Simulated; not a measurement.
# Run report: InSi20H8, nudged elastic band (part 1 of 3)

- system: InSi20H8 (slab, 29 atoms in the cell)
- method: DFT PBEsol, scalar-relativistic, plane waves, PAW, PAW set soft_1, spin-polarised

The input holds or restrains some coordinates. It belongs to a series of runs on one base structure; here: band between the two ends.

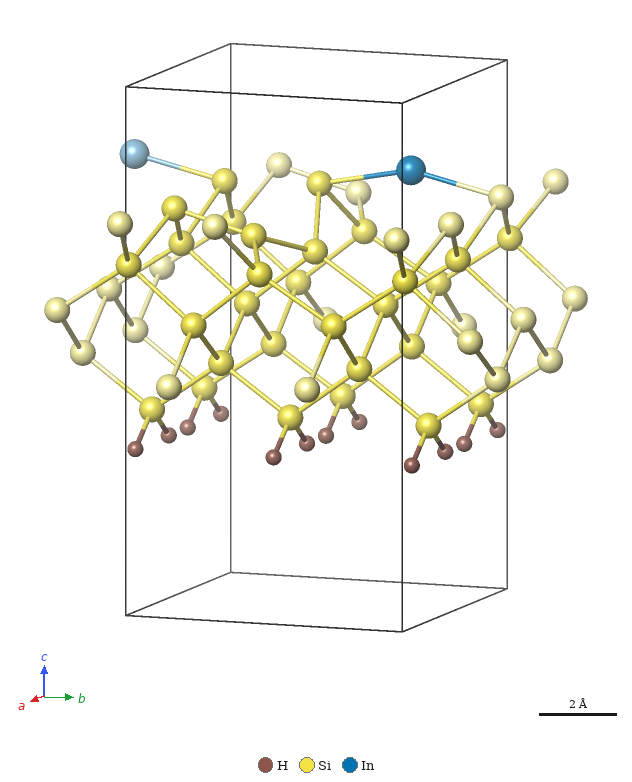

**Figure 1.** The input geometry (ball-and-stick view of the cell of the calculation, with the vacuum cut short, seen slightly off an axis; neighbours outside the cell are drawn fainter). An atom can appear more than once, as a periodic image.

Input
```yaml
crystal:
  lattice:
    - [7.67918, 0.0, 0.0]
    - [0.0, 7.67918, 0.0]
    - [0.0, 0.0, 19.2555]
  atoms:
    - { symbol: H, position: [0.409392, 0.0, 0.0519332] }
    - { symbol: H, position: [0.090608, 0.0, 0.0519332] }
    - { symbol: H, position: [0.909392, 0.0, 0.0519332] }
    - { symbol: H, position: [0.590608, 0.0, 0.0519332] }
    - { symbol: H, position: [0.409392, 0.5, 0.0519332] }
    - { symbol: H, position: [0.090608, 0.5, 0.0519332] }
    - { symbol: H, position: [0.909392, 0.5, 0.0519332] }
    - { symbol: H, position: [0.590608, 0.5, 0.0519332] }
    - { symbol: Si, position: [0.25, 0.0, 0.0968814] }
    - { symbol: Si, position: [0.75, 0.0, 0.0968814] }
    - { symbol: Si, position: [0.25, 0.5, 0.0968814] }
    - { symbol: Si, position: [0.75, 0.5, 0.0968814] }
    - { symbol: Si, position: [0.25012575, 0.25037244, 0.1622772] }
    - { symbol: Si, position: [0.74991048, 0.24975268, 0.16573574] }
    - { symbol: Si, position: [0.24992375, 0.7504625, 0.1699043] }
    - { symbol: Si, position: [0.74992591, 0.74935365, 0.16843864] }
    - { symbol: Si, position: [0.00489139, 0.24661223, 0.23195256] }
    - { symbol: Si, position: [0.4951199, 0.24668224, 0.23206241] }
    - { symbol: Si, position: [-0.00185076, 0.75095563, 0.24163918] }
    - { symbol: Si, position: [0.50171802, 0.75087026, 0.24165125] }
    - { symbol: Si, position: [0.00207198, 0.01090109, 0.30909516] }
    - { symbol: Si, position: [0.49785585, 0.01075485, 0.30912784] }
    - { symbol: Si, position: [0.01411354, 0.48897189, 0.30760822] }
    - { symbol: Si, position: [0.4854396, 0.48908391, 0.30771388] }
    - { symbol: Si, position: [0.24996866, 0.07305792, 0.38091976] }
    - { symbol: Si, position: [0.74996615, 0.08095967, 0.3731487] }
    - { symbol: Si, position: [0.24968051, 0.41616408, 0.38490811] }
    - { symbol: Si, position: [0.74979192, 0.36746152, 0.34199312] }
    - { symbol: In, position: [0.2502221, 0.74748749, 0.41050848] }
magnetization:
  spin_polarized: true
basis:
  ecutwfc: 420.0
kpoints:
  mp_grid: { grid: [2, 2, 1] }
hamiltonian:
  xc: pbesol
  pseudopotentials: { kind: paw, paw: { folder: soft_1 } }
scf:
  occupations: { method: gaussian, width: 0.05 }
  lower_state_search: "off"
neb:
  images: 3
  f_tol: 0.05
  initial_path: idpp
  max_iterations: 18
  constraints: [{ sites: [0, 1, 2, 3, 4, 5, 6, 7, 8, 9, 10, 11] }]
  final_atoms:
    - { symbol: H, position: [0.40939201, 0.0, 0.05193321] }
    - { symbol: H, position: [0.09060797, 0.0, 0.05193321] }
    - { symbol: H, position: [0.90939198, 0.0, 0.05193321] }
    - { symbol: H, position: [0.59060795, 0.0, 0.05193321] }
    - { symbol: H, position: [0.40939201, 0.49999998, 0.05193321] }
    - { symbol: H, position: [0.09060797, 0.49999998, 0.05193321] }
    - { symbol: H, position: [0.90939198, 0.49999998, 0.05193321] }
    - { symbol: H, position: [0.59060795, 0.49999998, 0.05193321] }
    - { symbol: Si, position: [0.24999999, 0.0, 0.09688141] }
    - { symbol: Si, position: [0.74999997, 0.0, 0.09688141] }
    - { symbol: Si, position: [0.24999999, 0.49999998, 0.09688141] }
    - { symbol: Si, position: [0.74999997, 0.49999998, 0.09688141] }
    - { symbol: Si, position: [0.24996002, 0.24972258, 0.1657451] }
    - { symbol: Si, position: [0.74989605, 0.25029844, 0.16225491] }
    - { symbol: Si, position: [0.24996398, 0.74932269, 0.16847425] }
    - { symbol: Si, position: [0.74997792, 0.75051654, 0.16980288] }
    - { symbol: Si, position: [-0.00506842, 0.24652298, 0.23203637] }
    - { symbol: Si, position: [0.50492385, 0.24665824, 0.23207006] }
    - { symbol: Si, position: [0.00155004, 0.75083445, 0.24156507] }
    - { symbol: Si, position: [0.49838745, 0.75091733, 0.24157091] }
    - { symbol: Si, position: [-0.00136125, 0.01058207, 0.30916415] }
    - { symbol: Si, position: [0.50129428, 0.01066599, 0.30916462] }
    - { symbol: Si, position: [-0.01428593, 0.48920554, 0.30773732] }
    - { symbol: Si, position: [0.51395277, 0.48937572, 0.30778228] }
    - { symbol: Si, position: [0.24994652, 0.08163487, 0.37379155] }
    - { symbol: Si, position: [0.74995305, 0.07325467, 0.38072989] }
    - { symbol: Si, position: [0.2498181, 0.36802557, 0.34221094] }
    - { symbol: Si, position: [0.74986328, 0.41641984, 0.38491115] }
    - { symbol: In, position: [-0.25000125, 0.74815807, 0.41042559] }
  order_check: false
```

Run on 4 threads of Arm Neoverse V1, 24 GiB of memory available, shared host.

Launch command:
```bash
dft run input.yaml --threads 4 --pin off --max-ram 10240MiB --backend cpu --events-out ev --progress --plain --runs-dir out
```

What the program printed
```
Warning: neb: disabling space-group detection — the band's intermediate images generally break the endpoint symmetry, so no spatial operation reduces the k-mesh or symmetrises the density, except that a semilocal band can use its path's symmetry ahead of convergence; time reversal is kept, so that k and −k are solved as one point where they differ and the mesh holds both, and exact exchange and, on two spinor components, a DFT+U term hold to it where the run has them: on two components no moment then forms, and a state that bears one, which a typed moment (crystal.atoms[].spin; refused beside efield: under a hybrid functional) reaches, can lie lower, under hf by electronvolts; crystal.symmetry.detect: false (a key that needs symmetry detection or time reversal refuses this as the deck is read) with time_reversal: false beside it drops time reversal too
Warning: [file] the record states the generating functional pbe (its physics header spells it `PBE`), which answers neither for hamiltonian.xc's functional nor for the pbesol family's — results may be inconsistent (PPs are generated against a specific XC)
Warning: [file] the record states the generating functional pbe (its physics header spells it `PBE`), which answers neither for hamiltonian.xc's functional nor for the pbesol family's — results may be inconsistent (PPs are generated against a specific XC)
Warning: [file] the record states the generating functional pbe (its physics header spells it `PBE`), which answers neither for hamiltonian.xc's functional nor for the pbesol family's — results may be inconsistent (PPs are generated against a specific XC)
Warning: between the path's two end points as given, atom 28 moves 3.841 Å, but a periodic copy of its final position lies 3.838 Å from its initial position (atoms with a nearer copy: 1). The path is placed between the positions as given. If the final geometry was wrapped back into the cell, it goes the long way round and its barrier is wrong: give each position of final_atoms that was wrapped, be it another atom's, in the copy that is meant, in a crystal or on a slab the one nearest to the atom's initial position, of atoms alone in their cell the one beside the others as in crystal.atoms, all in one place with crystal.atoms. If the atom really moves that far, or all atoms stand shifted by as much, ignore this warning
Engine: dft, aarch64-unknown-linux-gnu
Pseudopotentials: kind: paw
Pseudopotential: H, paw, valence charge 1, recommended cutoff 420 eV (normal), [file]
Pseudopotential: Si, paw, valence charge 4, recommended cutoff 420 eV (normal), [file]
Pseudopotential: In, paw, valence charge 13, recommended cutoff 420 eV (normal), [file]
Functional definition: PBEsol
  exchange = pbesol_x
  correlation = pbesol_c
parallel-image band execution: 3 concurrent image workers
NEB image 0
Crystal: 29 atoms, lattice volume = 1135.493 Å³
Basis set: ecut = 420 eV, 22197 PW (Γ), exchange–correlation on 108×108×270 points (8 copies of the dense FFT grid, shifted against one another)
Bands: 80, of which v1, the nominal top of the filled ones, is band 51 counted from 1 (50 counted from 0)
Symmetry: 1 space group operations
k-points: 4
Non-local potential: H, projectors of the file, l = 0: 2, l = 1: 1
Non-local potential: Si, projectors of the file, l = 0: 2, l = 1: 2, l = 2: 1
Non-local potential: In, projectors of the file, l = 0: 2, l = 1: 2, l = 2: 2, l = 3: 1
PAW form: soft (Blöchl's): semilocal exchange-correlation on the pseudo side does not see the compensation charge
PAW frozen core: Si, regenerated for the run's functional, and the local potential with it (the file was generated under x = pbe(κ = 0.804, μ = 0.2195149727645171), c = pbe(β = 0.06672455060314922))
PAW frozen core: In, regenerated for the run's functional, and the local potential with it (the file was generated under x = pbe(κ = 0.804, μ = 0.2195149727645171), c = pbe(β = 0.06672455060314922))
PAW one-centre angular grid: H, 110 points (default); XC on 64 Gauss nodes
PAW one-centre angular grid: Si, 110 points (default); XC on 64 Gauss nodes
PAW one-centre angular grid: In, 590 points (default); XC on 64 Gauss nodes
Initial density: superposition of atomic densities (neutral atoms: chi_scale 0, normalization atom)
Initial wavefunctions: pseudopotential atomic-orbital guess
Functional: x = pbesol(κ = 0.804, μ = 0.12345679012345678), c = pbesol(β = 0.046)
SCF iter   1: F=—  HF=-18078.715147 eV  |F-HF|=—  |Δ(HF+E_count)|=         —  Δρ=1.83e-2 (↑1.83e-2 ↓1.83e-2)  dr2=1.98e1  dr2_m=0.00e0  M=0.000 μB ∫|m|=0.000 μB  β_m=0.30  ethr=3.10e-3  ⟨swp⟩=9.5  Hψ=2029  notcnv=0  defer=37
preconditioner: auto → Resta (q_TF=auto, 1.823 Å⁻¹)  ε∞=2.5  [insulator: Δε(μ)=0.492 eV  Ē_g=9.178 eV  σ=0.050 eV  W_gap=1.00  n_scr=102 (ndim 8)  ℏωp=11.1 eV  f_vac=0.473  D(μ)=0.00/eV (n_scr^D=0)  ε∞_Penn≈2.5  vacuum switching on, ρ_ref=6.1e-3 e/Å³]
spin=Collinear: Resta preconditioning applied to the charge; magnetization (m = ρ↑ − ρ↓) channel mixes plain (no charge-response kernel on spin).
SCF iter   2: F=—  HF=-18075.117013 eV  |F-HF|=—  |Δ(HF+E_count)|=    3.60e0  Δρ=1.24e-2 (↑1.24e-2 ↓1.24e-2)  dr2=7.28e0  dr2_m=0.00e0  M=0.000 μB ∫|m|=0.000 μB  β_m=0.53  ethr=3.10e-3  ⟨swp⟩=3.8  Hψ=599  notcnv=0  defer=88
SCF iter   3: F=—  HF=-18073.215404 eV  |F-HF|=—  |Δ(HF+E_count)|=    1.90e0  Δρ=3.40e-3 (↑3.40e-3 ↓3.40e-3)  dr2=3.22e0  dr2_m=0.00e0  M=0.000 μB ∫|m|=0.000 μB  β_m=0.47  ethr=3.10e-3  ⟨swp⟩=3.2  Hψ=484  notcnv=0  defer=92
SCF iter   4: F=—  HF=-18072.804700 eV  |F-HF|=—  |Δ(HF+E_count)|=   4.11e-1  Δρ=1.07e-3 (↑1.07e-3 ↓1.07e-3)  dr2=1.76e-1  dr2_m=0.00e0  M=0.000 μB ∫|m|=0.000 μB  β_m=0.48  ethr=3.10e-3  ⟨swp⟩=3.0  Hψ=393  notcnv=0  defer=95
SCF iter   5: F=—  HF=-18072.805098 eV  |F-HF|=—  |Δ(HF+E_count)|=   3.98e-4  Δρ=4.93e-4 (↑4.93e-4 ↓4.93e-4)  dr2=1.43e-2  dr2_m=0.00e0  M=0.000 μB ∫|m|=0.000 μB  β_m=0.60  ethr=1.75e-4  ⟨swp⟩=2.0  Hψ=358  notcnv=0  defer=96
SCF iter   6: F=—  HF=-18072.814816 eV  |F-HF|=—  |Δ(HF+E_count)|=   9.72e-3  Δρ=1.87e-4 (↑1.87e-4 ↓1.87e-4)  dr2=3.90e-3  dr2_m=0.00e0  M=0.000 μB ∫|m|=0.000 μB  β_m=0.62  ethr=1.41e-5  ⟨swp⟩=2.0  Hψ=371  notcnv=0  defer=96
SCF iter   7: F=—  HF=-18072.816335 eV  |F-HF|=—  |Δ(HF+E_count)|=   1.52e-3  Δρ=6.89e-5 (↑6.89e-5 ↓6.89e-5)  dr2=6.03e-4  dr2_m=0.00e0  M=0.000 μB ∫|m|=0.000 μB  β_m=0.62  ethr=3.87e-6  ⟨swp⟩=2.0  Hψ=353  notcnv=0  defer=96
SCF iter   8: F=—  HF=-18072.816581 eV  |F-HF|=—  |Δ(HF+E_count)|=   2.45e-4  Δρ=2.83e-5 (↑2.83e-5 ↓2.83e-5)  dr2=1.10e-4  dr2_m=0.00e0  M=0.000 μB ∫|m|=0.000 μB  β_m=0.62  ethr=5.97e-7  ⟨swp⟩=2.0  Hψ=416  notcnv=0  defer=96
SCF iter   9: F=—  HF=-18072.816614 eV  |F-HF|=—  |Δ(HF+E_count)|=   3.31e-5  Δρ=1.10e-5 (↑1.10e-5 ↓1.10e-5)  dr2=1.52e-5  dr2_m=0.00e0  M=0.000 μB ∫|m|=0.000 μB  β_m=0.59  ethr=1.09e-7  ⟨swp⟩=2.0  Hψ=363  notcnv=0  defer=96
SCF iter  10: F=—  HF=-18072.816788 eV  |F-HF|=—  |Δ(HF+E_count)|=   1.74e-4  Δρ=4.17e-6 (↑4.17e-6 ↓4.17e-6)  dr2=1.29e-6  dr2_m=0.00e0  M=0.000 μB ∫|m|=0.000 μB  β_m=0.64  ethr=1.51e-8  ⟨swp⟩=2.0  Hψ=424  notcnv=0  defer=96
SCF iter  11: F=—  HF=-18072.816789 eV  |F-HF|=—  |Δ(HF+E_count)|=   1.48e-6  Δρ=1.44e-6 (↑1.44e-6 ↓1.44e-6)  dr2=1.75e-7  dr2_m=0.00e0  M=0.000 μB ∫|m|=0.000 μB  β_m=0.67  ethr=1.28e-9  ⟨swp⟩=2.0  Hψ=392  notcnv=0  defer=96
SCF iter  12: F=-18072.816789 eV  HF=-18072.816789 eV  |F-HF|=1.41e-8  |Δ(HF+E_count)|=   2.00e-7  Δρ=4.95e-7 (↑4.95e-7 ↓4.95e-7)  dr2=2.41e-8  dr2_m=0.00e0  M=0.000 μB ∫|m|=0.000 μB  ethr=9.90e-11  ⟨swp⟩=4.2  Hψ=943  notcnv=0
SCF 1 converged in 12 iterations: F = -18072.816789 eV  dr2 = 2.41e-8
  greatest PAW one-centre occupation: 0.983 electrons in one spin orbital (limit 2), on the In atom at site 28 (counted from 0), in its partial waves of l = 2
NSCF: frozen V_eff on 4 k-points
NEB image 4
SCF iter   1: F=—  HF=-18078.700547 eV  |F-HF|=—  |Δ(HF+E_count)|=         —  Δρ=1.83e-2 (↑1.83e-2 ↓1.83e-2)  dr2=1.98e1  dr2_m=0.00e0  M=0.000 μB ∫|m|=0.000 μB  β_m=0.30  ethr=3.10e-3  ⟨swp⟩=9.8  Hψ=2065  notcnv=0  defer=38
preconditioner: auto → Resta (q_TF=auto, 1.823 Å⁻¹)  ε∞=2.5  [insulator: Δε(μ)=0.487 eV  Ē_g=9.177 eV  σ=0.050 eV  W_gap=1.00  n_scr=102 (ndim 8)  ℏωp=11.1 eV  f_vac=0.473  D(μ)=0.00/eV (n_scr^D=0)  ε∞_Penn≈2.5  vacuum switching on, ρ_ref=6.1e-3 e/Å³]
spin=Collinear: Resta preconditioning applied to the charge; magnetization (m = ρ↑ − ρ↓) channel mixes plain (no charge-response kernel on spin).
SCF iter   2: F=—  HF=-18075.113621 eV  |F-HF|=—  |Δ(HF+E_count)|=    3.59e0  Δρ=1.24e-2 (↑1.24e-2 ↓1.24e-2)  dr2=7.27e0  dr2_m=0.00e0  M=0.000 μB ∫|m|=0.000 μB  β_m=0.53  ethr=3.10e-3  ⟨swp⟩=3.8  Hψ=599  notcnv=0  defer=88
SCF iter   3: F=—  HF=-18073.222534 eV  |F-HF|=—  |Δ(HF+E_count)|=    1.89e0  Δρ=3.42e-3 (↑3.42e-3 ↓3.42e-3)  dr2=3.27e0  dr2_m=0.00e0  M=0.000 μB ∫|m|=0.000 μB  β_m=0.47  ethr=3.10e-3  ⟨swp⟩=3.0  Hψ=483  notcnv=0  defer=92
SCF iter   4: F=—  HF=-18072.805802 eV  |F-HF|=—  |Δ(HF+E_count)|=   4.17e-1  Δρ=1.08e-3 (↑1.08e-3 ↓1.08e-3)  dr2=1.80e-1  dr2_m=0.00e0  M=0.000 μB ∫|m|=0.000 μB  β_m=0.48  ethr=3.10e-3  ⟨swp⟩=3.0  Hψ=393  notcnv=0  defer=95
SCF iter   5: F=—  HF=-18072.805638 eV  |F-HF|=—  |Δ(HF+E_count)|=   1.64e-4  Δρ=4.98e-4 (↑4.98e-4 ↓4.98e-4)  dr2=1.47e-2  dr2_m=0.00e0  M=0.000 μB ∫|m|=0.000 μB  β_m=0.59  ethr=1.78e-4  ⟨swp⟩=2.0  Hψ=355  notcnv=0  defer=96
SCF iter   6: F=—  HF=-18072.815435 eV  |F-HF|=—  |Δ(HF+E_count)|=   9.80e-3  Δρ=1.92e-4 (↑1.92e-4 ↓1.92e-4)  dr2=3.96e-3  dr2_m=0.00e0  M=0.000 μB ∫|m|=0.000 μB  β_m=0.61  ethr=1.45e-5  ⟨swp⟩=2.0  Hψ=371  notcnv=0  defer=96
SCF iter   7: F=—  HF=-18072.817041 eV  |F-HF|=—  |Δ(HF+E_count)|=   1.61e-3  Δρ=7.08e-5 (↑7.08e-5 ↓7.08e-5)  dr2=6.41e-4  dr2_m=0.00e0  M=0.000 μB ∫|m|=0.000 μB  β_m=0.62  ethr=3.92e-6  ⟨swp⟩=2.0  Hψ=353  notcnv=0  defer=96
[...]
NSCF: frozen V_eff on 4 k-points
NEB end point (image 0): max|allowed force component| = 2.961e-2 eV/Å (the criterion of neb.relax_end_points is 1.000e-2)
NEB end point (image 4): max|allowed force component| = 4.700e-3 eV/Å (the criterion of neb.relax_end_points is 1.000e-2)
```

The PBEsol path search behind this (29 atoms in its input) needed 7.5 min on 4 threads of Arm Neoverse V1. The machine was shared, so the time is rough. The program was a development build.
